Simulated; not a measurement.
System: SiC, space group F-43m (No. 216) (cell built by us, not taken from a database).

Structure:
```
CELL_PARAMETERS angstrom
0.00000 2.18987 2.18987
2.18987 0.00000 2.18987
2.18987 2.18987 0.00000
ATOMIC_POSITIONS crystal
Si 0.75000 0.75000 0.75000
C 0.00000 0.00000 0.00000
```

Method: proper piezoelectric stress tensor of an insulator from Berry phases at small strains, Voigt columns xx yy zz yz xz xy, Cartesian axes of the cell vectors; plane waves with PAW datasets, Γ-centred k mesh. Level: PBE, no spin polarisation.

```csv
setting,value
wave cutoff,420 eV
k mesh,12×12×12
occupations,fixed
pressure,0 GPa
ions,relaxed
strain amplitude,0.002
```

What does the calculation give for the piezoelectric tensor e in Voigt notation?

The largest components, equal in size at 0.082 C/m², are e14, e25 and e36. Three components exceed 1 % of the largest: e14 = −0.082, e25 = −0.082, e36 = −0.082 C/m².

```json
{"": "x", "xx": "0.000", "yy": "0.000", "zz": "0.000", "yz": "-0.082", "xz": "0.000", "xy": "0.000"}
{"": "y", "xx": "0.000", "yy": "0.000", "zz": "0.000", "yz": "0.000", "xz": "-0.082", "xy": "0.000"}
{"": "z", "xx": "0.000", "yy": "0.000", "zz": "0.000", "yz": "0.000", "xz": "0.000", "xy": "-0.082"}
```

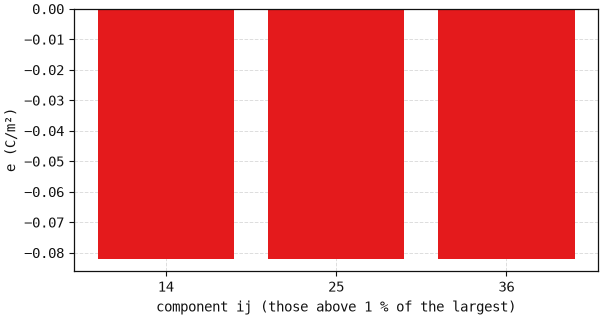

The PBE elastic-constant run behind this (2 atoms in its input) took 1.8 min (wall time) on one thread of Arm Neoverse N1, with a peak memory of 0.37 GiB. Launch command: `dft run input.yaml --threads 1 --pin off --max-ram 2560MiB --backend cpu --events-out ev --progress --plain --runs-dir out`. The host was shared with other jobs. The program was a development build.
